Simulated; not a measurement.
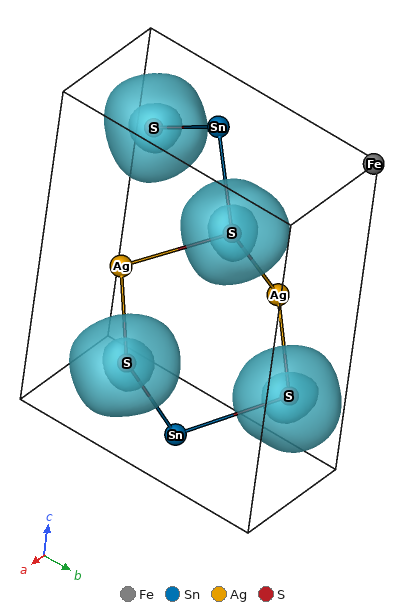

Figure. FeAg2SnS4. Isosurface of the ELF at 0.7 (cyan), seen slightly off an axis. Core shells are left out. Sticks mark near contacts.

Space group P1; a generated structure, not necessarily the stable one; not relaxed (largest force 1.9 eV/Å); computed pressure about 11 GPa in this cell; Hubbard U of 4.54 eV on Fe d only; site moments Fe: +3.3 μB in one cell of 8 atoms (parallel main moments, as the calculation's own cell holds one site of this kind); spin-polarised.

These are results of DFT, PAW plane waves, PBE+U, not measurements.

In a PAW calculation such maps are meaningful between the atoms, not at the nuclei.

```
Fe Sn Ag S
1.0
    -0.01999   -5.52380    0.01999
     5.59354    0.01999    0.08934
    -2.70148    2.73282    5.31228
Fe Sn Ag S
1 1 2 4
Direct
  0.01303 0.98592 0.98951
  0.50862 0.49310 0.99824
  0.24832 0.74709 0.50911
  0.75008 0.25404 0.49167
  0.88473 0.37474 0.25700
  0.10623 0.10202 0.74206
  0.37175 0.88957 0.26753
  0.62736 0.64695 0.74315
```

### Identify the bonds, lone pairs and shells in this picture.

The ELF exceeds this value in four regions wrapped around S (the valence shell of each), counted in one cell of 8 atoms. Regions shared between cells count once. Profiles from the grid: Fe–S (2.20 Å): the ELF peaks at about 0.90 in the valence shell of S, 0.8 Å from its nucleus, and is about 0.50 at the midpoint. Ag–S (2.26 Å): the ELF peaks at about 0.85 in the valence shell of S, 0.7 Å from its nucleus, and is about 0.30 at the midpoint.

### Metal or insulator at this level of theory?

It is gapped, with a Kohn–Sham gap of 0.25 eV at the computed k-points (the band edges may lie off the mesh, which would make the gap smaller).

Timing: the run behind this (8 atoms in its input) needed 1.8 min on one thread (processor not recorded). The program was a development build.
